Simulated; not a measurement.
**Si$_{7}$Ge: density, localisation and related maps**

Input

```
crystal:
  lattice:
    - [1.9484453353, 1.1249354388, 12.678447969]
    - [-1.9484453353, 1.1249354388, 12.678447969]
    - [0.0, -2.2498708777, 12.678447969]
  atoms:
    - { symbol: Si, position: [0.4999864056, 0.4999864056, 0.4999864056] }
    - { symbol: Si, position: [0.8128688607, 0.8128688607, 0.8128688607] }
    - { symbol: Si, position: [0.0635828604, 0.0635828604, 0.0635828604] }
    - { symbol: Si, position: [0.7505521093, 0.7505521093, 0.7505521093] }
    - { symbol: Si, position: [0.3114259491, 0.3114259491, 0.3114259491] }
    - { symbol: Si, position: [0.2493646012, 0.2493646012, 0.2493646012] }
    - { symbol: Si, position: [0.5622999127, 0.5622999127, 0.5622999127] }
    - { symbol: Ge, position: [0.999919301, 0.999919301, 0.999919301] }
basis:
  ecutwfc: 420
kpoints:
  mp_grid: { grid: [12, 12, 12] }
hamiltonian:
  xc: pbe
scf:
  occupations: { method: gaussian, width: 0.02 }
output:
  forces: true
  stress: true
  eigenvalues: true
  write_density: true
  write_potential: true
  elf: true
  volumetric_format: npy
relax:
  adjacent_minimum: "off"
  f_tol: 0.01
  max_steps: 80
  cell: { stress_tol: 0.05 }
```

Command:

```sh
dft run input.yaml --threads 1 --pin off --max-ram 2560MiB --backend cpu --events-out ev --progress --plain --runs-dir out
```

Below, planes, directions and counts refer to the conventional cell (a = 3.89 Å, b = 3.89 Å, c = 38.11 Å, α = 90.00°, β = 90.00°, γ = 120.00°).

The fields are those of the run's last geometry, not of the input's.

Space group R3m; a generated structure, not necessarily the stable one.

All numbers below come from DFT PBE, scalar-relativistic, plane waves, PAW.

The density is the valence pseudo-density of a PAW calculation; it isn't the true density close to the nuclei.

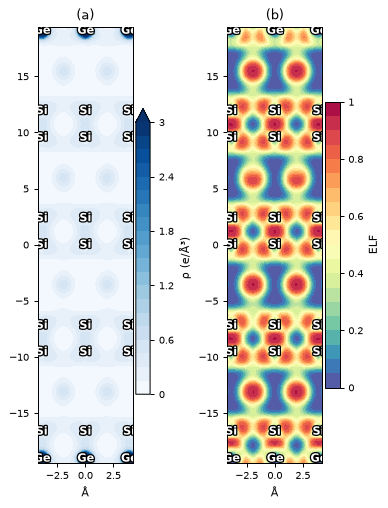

Figure 1. (a) valence charge density (pseudo); (b) ELF on the (100) plane of the conventional cell.

> What do the fields say about this system?

The section cuts through Si and Ge sites. Si–Si (2.36 Å): ρ at the midpoint is about 0.57 e/Å³; the ELF peaks at about 0.95 between the atoms (localised, covalent bonding). Si–Ge (2.42 Å): ρ is about 0.5 e/Å³ halfway; the ELF peaks at about 0.90 between the atoms, as expected for a covalent bond. Between the atoms the lowest density in this plane is 0.02 e/Å³.

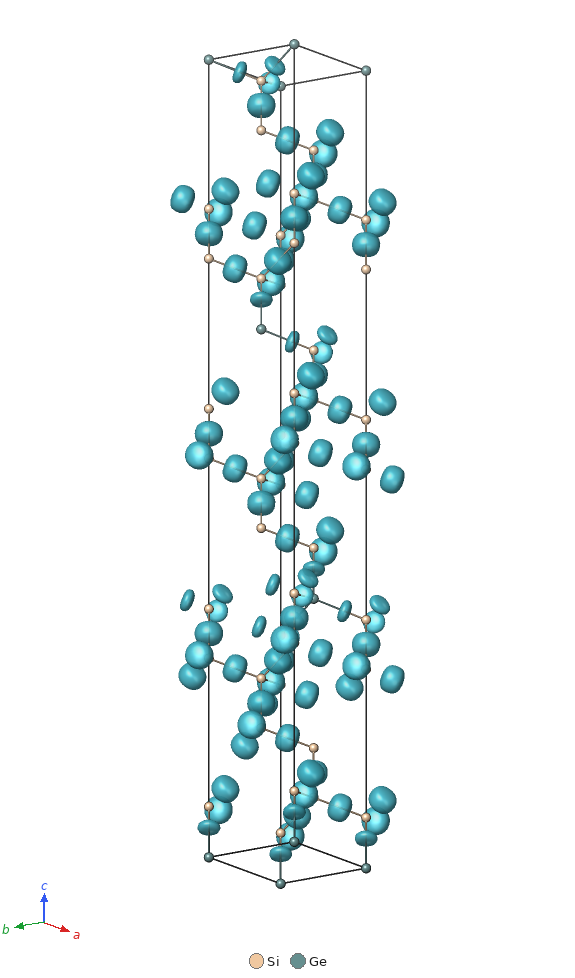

Figure 2. Isosurface of the electron localisation function at 0.85 (cyan), seen at an oblique angle. Only the valence region is drawn (cores and ρ < 0.01 e/Å³ removed). Sticks mark near contacts.

> Identify the bonds, lone pairs and shells in this picture.

The ELF exceeds this value in twelve regions between bonded Ge–Si atoms (shared pairs) and 36 regions between bonded Si–Si atoms (shared pairs), counted in one cell of 24 atoms. Regions shared between cells count once. Along the contacts the grid gives the following. Si–Ge (2.40 Å): the ELF peaks at about 0.95 between the atoms: localised, covalent bonding.

> Does the calculation give a band gap?

It is gapped, with a Kohn–Sham gap of 0.55 eV at the computed k-points, an upper bound to the gap of this method.

Time and hardware: the PBE cell relaxation behind this (8 atoms in its input) took 13 min of wall time on one thread of Intel Xeon at 2.5 GHz (Skylake/Cascade Lake), with a peak memory of 1 GiB. The host was shared, and the program was a development build.
